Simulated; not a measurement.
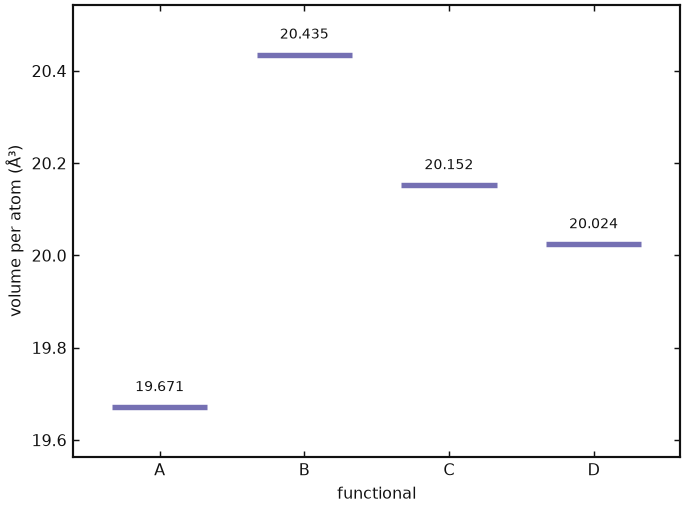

The picture above shows the volume per atom by functional for Si. The labels are replaced by letters. In alphabetical order the cases are: LDA; PBE; PBEsol; r2SCAN.

Method: relaxed lattice of one prototype by several density functionals, zero stress, symmetry kept, spin-unpolarised plane waves.

- prototype: 4H polytype
- atoms in cell: 8
- periodic directions: 3

**Which letter stands for which functional?**

A: LDA (19.7 Å³); B: PBE (20.4 Å³); C: r2SCAN (20.2 Å³); D: PBEsol (20.0 Å³).

Cost: 4 timed runs behind this (inputs of 8 atoms) took 4.1 to 9.4 s of wall time each, on 4 threads of Intel Xeon 6975P-C (Granite Rapids). The hosts were shared, and the program was a development build.
